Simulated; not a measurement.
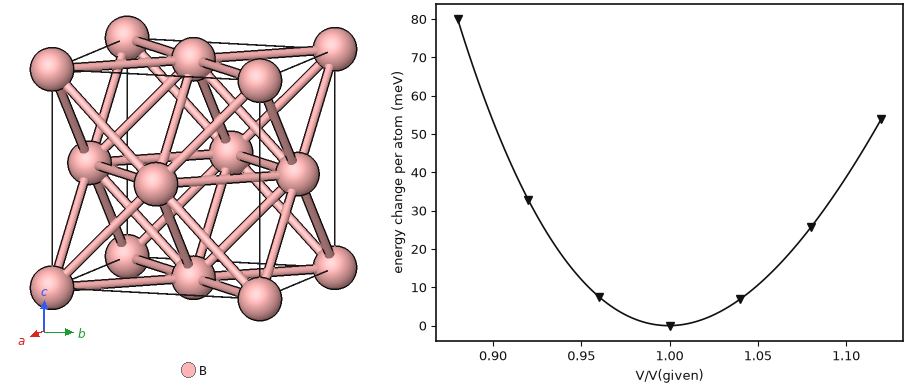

The plot gives the computed energy change per atom against V/V(given) for B, space group Fm-3m (No. 225). The conventional cell is drawn beside the plot.

Structure:
```
B
1.0
     0.00000    1.44791    1.44791
     1.44791    0.00000    1.44791
     1.44791    1.44791    0.00000
B
1
Cartesian
  0.0000 0.0000 0.0000
```

Method: plane-wave DFT, scalar-relativistic PAW made under PBE with cores redone for the functional, no dispersion; the given relaxed cell is scaled uniformly, energy at zero smearing counts from the unscaled cell, pressure at the given Fermi-Dirac smearing is positive in compression. Level: BLYP, no spin polarisation.

wave cutoff 420 eV; smearing width 0.1 eV; k mesh 21×21×21.

V(given) is 6.07 Å³/atom.

This calculation gives: equilibrium volume 6.07 Å³/atom and bulk modulus 238 GPa.

Now the level changes from BLYP to RPBE, each curve being scaled from that level's own relaxed cell. What happens?

The equilibrium volume falls from 6.07 to 5.98 Å³/atom (−1.5 %) and the bulk modulus rises from 238 to 263 GPa (+11 %).

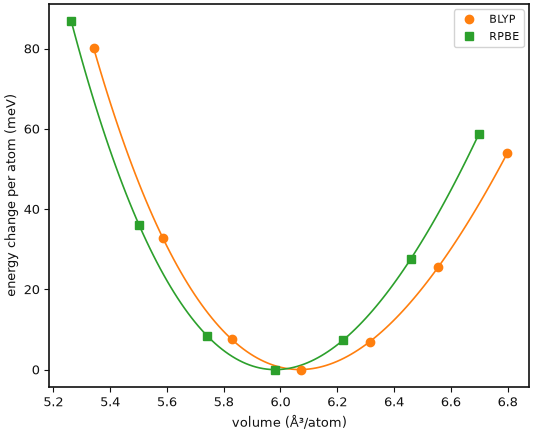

The two results together.

V0 and the bulk modulus come from third-order Birch–Murnaghan fits.

Wall times: RPBE equation of state (7 runs), 0.53 to 0.79 s each on 2 threads of Arm Neoverse V2; BLYP equation of state (7 runs), 0.79 to 1.2 s each on 2 threads of Intel Xeon Platinum 8259CL (Skylake/Cascade Lake). The times give a sense of scale, and aren't a controlled comparison. The hosts were shared with other jobs. The program was a development build.
